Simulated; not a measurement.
## Single-point calculation, with input and output: IrO

The run: single-point calculation of IrO (F-43m, 2 atoms in the cell). Method and program: DFT PBE, scalar-relativistic, plane waves, PAW, no spin polarisation.

The structure was built on a prototype by a generator; it need not be a known phase. It belongs to a series of runs on one base structure; here: volume nm: 1.06 V/V0. Figures and captions count atoms from 1; the log counts them from 0 in places.

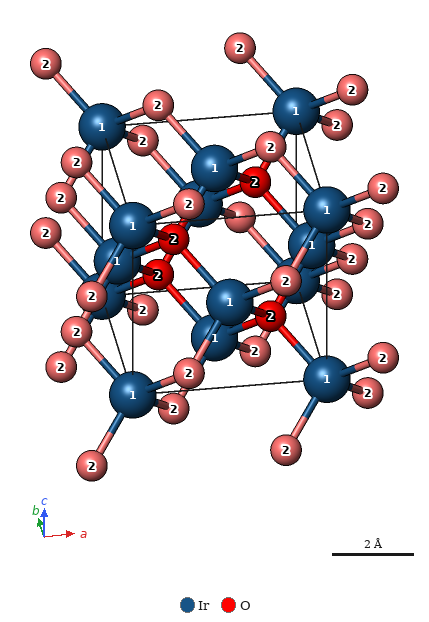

The input geometry (ball-and-stick view of the cell 4 times as large as that of the calculation, set on its symmetry axes, seen at an oblique angle; neighbours outside the cell are drawn fainter; atoms are numbered from 1 in the order of the input). An atom can appear more than once, as a periodic image.

**Input file**
```yaml
crystal:
  lattice:
    - [0.0, 2.4315151579, 2.4315151579]
    - [2.4315151579, 0.0, 2.4315151579]
    - [2.4315151579, 2.4315151579, 0.0]
  atoms:
    - { symbol: Ir, position: [0.0, 0.0, 0.0] }
    - { symbol: O, position: [0.25, 0.25, 0.25] }
basis:
  ecutwfc: 420
kpoints:
  mp_grid: { grid: [16, 16, 16] }
hamiltonian:
  xc: pbe
scf:
  occupations: { method: gaussian, width: 0.1 }
output:
  forces: true
  stress: true
  eigenvalues: true
  write_density: true
  write_potential: true
  elf: true
  volumetric_format: npy
```

Hardware: 1 thread of Intel Xeon @ 2.50GHz (Skylake/Cascade Lake), 16 GiB of memory available, shared host.

Launched with:
```bash
dft run input.yaml --threads 1 --pin off --max-ram 2560MiB --backend cpu --events-out ev --progress --plain --runs-dir out
```

**The program's output**
```
Engine: dft, x86_64-unknown-linux-gnu
Pseudopotentials: kind: paw
Pseudopotential: Ir, paw, valence charge 17, recommended cutoff 420 eV (normal), Ir.paw
Pseudopotential: O, paw, valence charge 6, recommended cutoff 420 eV (normal), O.paw
Functional definition: PBE
  parameter kappa = 0.804
  parameter beta = 0.06672455060314922
  exchange = pbe_x(kappa = kappa, mu = beta*pi^2/3)
  correlation = pbe_c(beta = beta)
Crystal: 2 atoms, lattice volume = 28.752 Å³
Basis set: ecut = 420 eV, 537 PW (Γ), exchange–correlation on 48×48×48 points (8 copies of the dense FFT grid, shifted against one another)
Bands: 16, of which v1, the nominal top of the filled ones, is band 12 counted from 1 (11 counted from 0)
Symmetry: 24 space group operations
Space group: F-43m (ITA 216), of the structure as read, at distance tolerance 3.1e-5 Å
k-points: 145 of 4096 (time reversal used)
Non-local potential: Ir, projectors of the file, l = 0: 3, l = 1: 2, l = 2: 2, l = 3: 1
Non-local potential: O, projectors of the file, l = 0: 2, l = 1: 2, l = 2: 1
PAW form: soft (Blöchl's): semilocal exchange-correlation on the pseudo side does not see the compensation charge
PAW one-centre angular grid: Ir, 590 points (default); XC on 64 Gauss nodes
PAW one-centre angular grid: O, 110 points (default); XC on 64 Gauss nodes
Initial density: superposition of atomic densities (neutral atoms: chi_scale 0, normalization atom), corrected by the library's trained network
Initial wavefunctions: pseudopotential atomic-orbital guess
Functional: x = pbe(κ = 0.804, μ = 0.2195149727645171), c = pbe(β = 0.06672455060314922)
SCF iter   1: F=—  HF=-12498.824413 eV  |F-HF|=—  |Δ(HF+E_count)|=         —  Δρ=4.66e-3  dr2=4.20e-3  ethr=1.77e-3  ⟨swp⟩=4.7  Hψ=10125  notcnv=0
preconditioner: auto → LDOS  [metal: Δε(μ)=0.007 eV  Ē_g=11.409 eV  σ=0.100 eV  W_gap=0.04  n_scr=14 (ndim 8)  ℏωp=26.8 eV  f_vac=0.016  D(μ)=2.17/eV (n_scr^D=26)  β→1.0]
SCF iter   2: F=—  HF=-12498.827023 eV  |F-HF|=—  |Δ(HF+E_count)|=   2.61e-3  Δρ=8.49e-4  dr2=1.81e-4  ethr=1.83e-5  ⟨swp⟩=2.0  Hψ=4941  notcnv=0
SCF iter   3: F=—  HF=-12498.827086 eV  |F-HF|=—  |Δ(HF+E_count)|=   6.30e-5  Δρ=3.29e-4  dr2=2.89e-5  ethr=7.85e-7  ⟨swp⟩=2.2  Hψ=3426  notcnv=0
SCF iter   4: F=—  HF=-12498.827103 eV  |F-HF|=—  |Δ(HF+E_count)|=   1.71e-5  Δρ=6.36e-5  dr2=6.44e-7  ethr=1.26e-7  ⟨swp⟩=2.1  Hψ=3697  notcnv=0
iter 5 did not close the SCF: its close was put off for the readings that it lacked (scf_convergence_deferred on its scf_iter line)
SCF iter   5: F=-12498.827104 eV  HF=-12498.827104 eV  |F-HF|=8.14e-9  |Δ(HF+E_count)|=   1.36e-7  Δρ=8.92e-6  dr2=1.36e-8  ethr=2.80e-9  ⟨swp⟩=2.4  Hψ=3864  notcnv=0
SCF iter   6: F=-12498.827104 eV  HF=-12498.827104 eV  |F-HF|=5.29e-10  |Δ(HF+E_count)|=   1.14e-8  Δρ=2.20e-6  dr2=1.34e-9  ethr=5.93e-11  ⟨swp⟩=5.4  Hψ=12144  notcnv=0
SCF 1 converged in 6 iterations: F = -12498.827104 eV  dr2 = 1.34e-9
  greatest PAW one-centre occupation: 1.000 electrons in one spin orbital (limit 2), on the Ir atom at site 0 (counted from 0), in its partial waves of l = 0
```

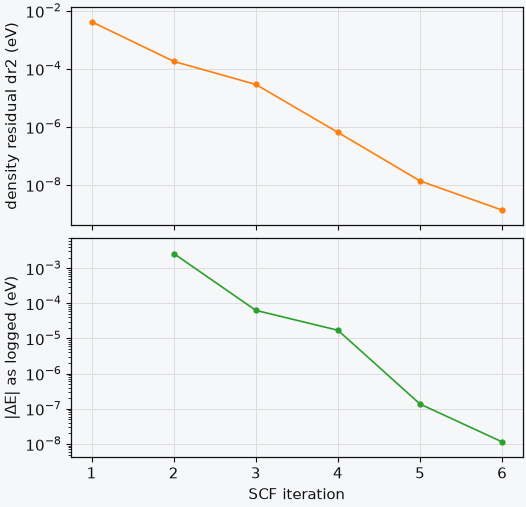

Convergence of the self-consistent field: density residual dr2 and size of the energy change against the SCF iteration. The residual falls at every step.

```
SCF converged after 6 iterations
Free energy (F): -12498.827104 eV
Harris-Foulkes:  -12498.827104 eV  (|F-HF|=5.29e-10)
Internal energy: -12498.816187 eV  (E = F + TS)
E sigma→0 (E₀):  -12498.821645 eV
Entropy (-TS):   -0.010917 eV (-5.458 meV/atom)
Fermi energy:    14.052725 eV
--- Per-component energies (eV) ---
  E_band       = -253.659848
  E_kinetic    = 794.076797
  E_local      = -1982.065768  (includes V_loc(G=0)·N_el)
  E_nonlocal   = 122.232871
  E_hartree    = 733.943438
  E_xc         = -337.615588
  E_vxc        = -388.627751  (∫ρ·V_xc dr)
  E_paw        = -9381.088070  (= ΣΔE_a)
  E_vpaw       = -267.166023  (= ΣTr[D̂ρ^β])
  E_aug_tail   = 0.002302  (compensation charges beyond the density's cutoff)
  E_ewald      = -2448.302170
  E_smearing   = -0.010917  (= −TS)
  E_closure    = 0.000000  (closes the sum)
  Σ components = -12498.827104   (vs F -12498.827104, Δ=0.00e0)
--- Forces (eV/Å), atoms counted from 1 ---
  atom   1  Ir    -0.00000000     0.00000000    -0.00000000
  atom   2  O      0.00000000    -0.00000000    -0.00000000
  max |Σ_I F_I| component: 5.55e-17 eV/Å
--- Stress (GPa, compression-positive) ---
       -9.015566      -0.000000       0.000000
       -0.000000      -9.015566      -0.000000
        0.000000      -0.000000      -9.015566
  P = ⅓ Tr σ = -9.0156 GPa (-90.156 kbar)
--- Band table (eV; the first three rows and the last of 145) ---
  k-point 0: bands = ["-78.3886", "-35.2732", "-35.2732", "-35.2732", "-6.8907", "6.5134", "6.5134", "6.5134", "11.6885", "12.0104", "12.0104", "15.5528", "15.5528", "15.5528", "26.8031", "26.8031"]
  k-point 1: bands = ["-78.3885", "-35.2757", "-35.2736", "-35.2736", "-6.8737", "6.4681", "6.5337", "6.5337", "11.8583", "11.9931", "11.9931", "15.4631", "15.5467", "15.5467", "26.2097", "26.8568"]
  k-point 2: bands = ["-78.3883", "-35.2828", "-35.2747", "-35.2747", "-6.8256", "6.3643", "6.5904", "6.5904", "11.9537", "11.9537", "12.3197", "15.2142", "15.5168", "15.5168", "24.9529", "27.0042"]
  k-point 144: bands = ["-78.3862", "-35.3239", "-35.3113", "-35.2974", "-6.3321", "6.6452", "6.9067", "7.8167", "11.0127", "11.6798", "12.7205", "13.4409", "14.6104", "20.4937", "21.6667", "23.2852"]
```

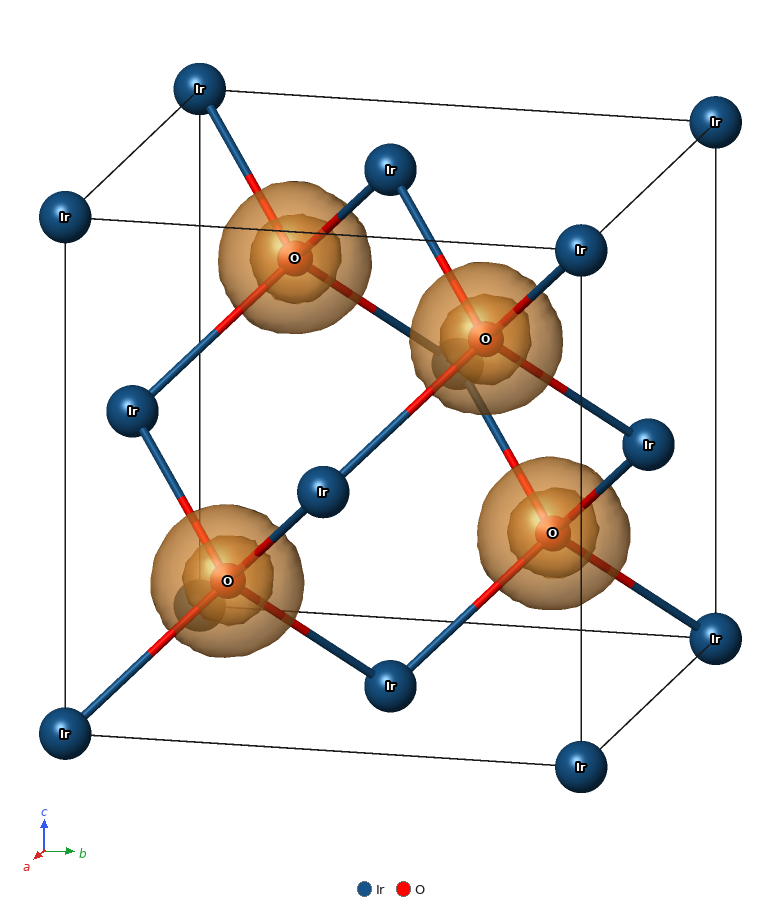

Isosurface of the ELF at 0.75 (orange), seen slightly off an axis. Core shells and regions of very low density are left out. Sticks mark near contacts. The outline is the cell set on symmetry axes. Profiles from the grid: Ir–O (2.11 Å): the ELF peaks at about 0.85 in the valence shell of O, 0.6 Å from its nucleus, and drops to about 0.20 between the two atoms; a polar contact without a shared pair, in a metal. In a PAW calculation such maps are meaningful between the atoms, not at the nuclei.

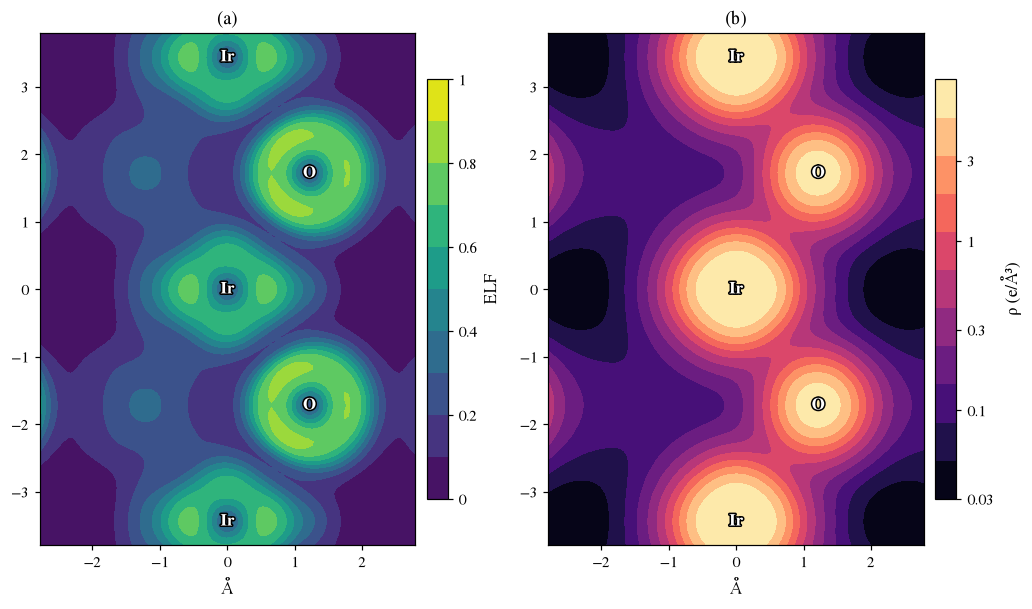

(a) electron localisation function; (b) valence charge density (pseudo) on the (101) plane of the conventional cell. Atoms in the plane: Ir and O. Ir–O (2.11 Å): ρ at the midpoint is about 0.75 e/Å³; the ELF peaks at about 0.85 in the valence shell of O, 0.6 Å from its nucleus, and drops to about 0.20 between the two atoms; no shared pair; the contact is polar. Away from the nuclei the density in this plane falls to 0.03 e/Å³ at its lowest. The strong features right at Ir lie inside the PAW spheres (semicore, d or f shells) and say nothing about bonding.

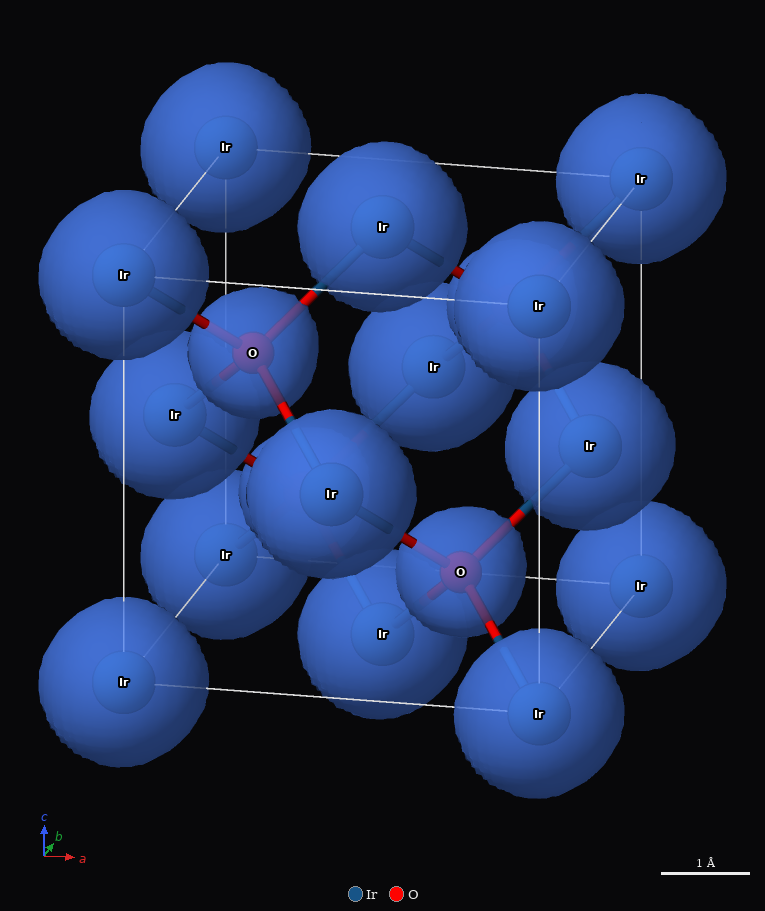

Isosurface of the valence charge density (pseudo) at 1 e/Å³ (blue), seen at an oblique angle. Sticks mark near contacts. The outline is the cell set on symmetry axes. At this value the density breaks into separate islands; it holds about 70 % of the electrons treated as valence (semicore included). It is pinched off along the Ir–O (2.11 Å) contacts. On the grid the lowest density along these lines, outside the cores, is 0.72 e/Å³ (Ir–O, 2.11 Å).

**Results in brief**

```tsv
quantity	value
outcome	converged
space group (tolerance 0.01 Å)	F-43m (216)
electrons treated	23
free energy	−12498.8271 eV
Fermi energy	14.053 eV
gap on the k-point mesh	none (metallic)
pressure	−9.02 GPa
largest force (length of the vector)	under 0.001 eV/Å
wall time	5.6 s
peak memory	0.42 GiB
```

**Remarks**

Spin–orbit coupling is left out, which matters for Ir. The cell holds an odd number of electrons but the run has no spin polarisation. The cell is under a tension of 9.0 GPa at this level, so it is not at its volume of zero pressure.
